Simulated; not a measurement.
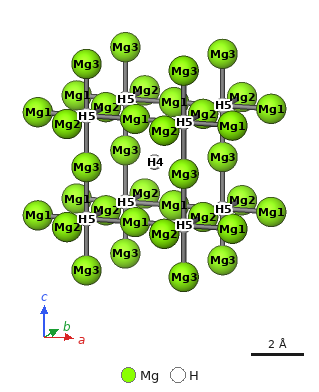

Starting structure of crystalline Mg₃H₂ (a generated structure, set up in Pm-3m) (coarse preliminary run). Style: ball-and-stick. Shown: the cell of the calculation, slightly off an axis.

These are results of DFT PBE, scalar-relativistic, plane waves, PAW, not measurements.

Input
```yaml
crystal:
  lattice:
    - [4.05624644, 0.0, 0.0]
    - [0.0, 4.05624644, 0.0]
    - [0.0, 0.0, 4.05624644]
  atoms:
    - { symbol: Mg, position: [0.5, 0.0, 0.0] }
    - { symbol: Mg, position: [0.0, 0.5, 0.0] }
    - { symbol: Mg, position: [0.0, 0.0, 0.5] }
    - { symbol: H, position: [0.5, 0.5, 0.5] }
    - { symbol: H, position: [0.0, 0.0, 0.0] }
basis:
  ecutwfc: 420
kpoints:
  mp_grid: { grid: [4, 4, 4] }
hamiltonian:
  xc: pbe
scf:
  occupations: { method: gaussian, width: 0.1 }
  lower_state_search: "off"
output:
  forces: true
  stress: true
  eigenvalues: true
relax:
  adjacent_minimum: "off"
  f_tol: 0.04
  max_steps: 70
  cell: { stress_tol: 0.4 }
```

Command:
```bash
dft run input.yaml --threads 1 --pin off --max-ram 2048MiB --backend cpu --events-out ev --progress --plain --runs-dir out
```

### Where does the relaxation end?

Over 3 accepted moves (4 points after the start) the energy falls by 88.6 meV per atom. All forces vanish by symmetry, so only the cell relaxes. The pressure goes from 10.50 to 0.09 GPa. At 1 point the geometry stayed and the basis and grid were re-selected for the new cell (energy shift of 1.7 meV per atom at most each time). No atom moves by more than 0.005 Å relative to the cell. The drawn cell changes as follows: a = b = c 4.056 → 4.353 Å (+7.3 %); the volume changes by +23.6 %. Among the contacts that change: Mg1–H5 2.028 → 2.176 Å. The space group stays Pm-3m (No. 221). Cost: 6.3 s on 1 thread of Intel(R) Xeon(R) Platinum 8259CL CPU @ 2.50GHz (Skylake/Cascade Lake) (shared host), peak memory 0.42 GiB.

The structure at the end:

```
CELL_PARAMETERS angstrom
4.35252 0.00000 0.00000
0.00000 4.35252 0.00000
0.00000 0.00000 4.35252
ATOMIC_POSITIONS crystal
Mg 0.50000 0.00000 0.00000
Mg 0.00000 0.50000 0.00000
Mg 0.00000 0.00000 0.50000
H 0.50000 0.50000 0.50000
H 0.00000 0.00000 0.00000
```

The end point in the same view:

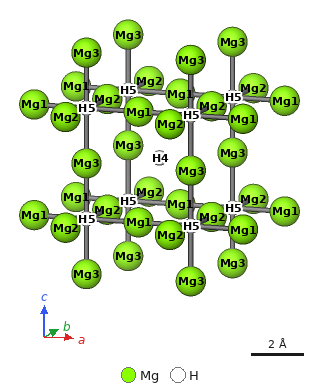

Limits of the set-up: the k-point mesh may be coarse for a cell with partly filled bands.
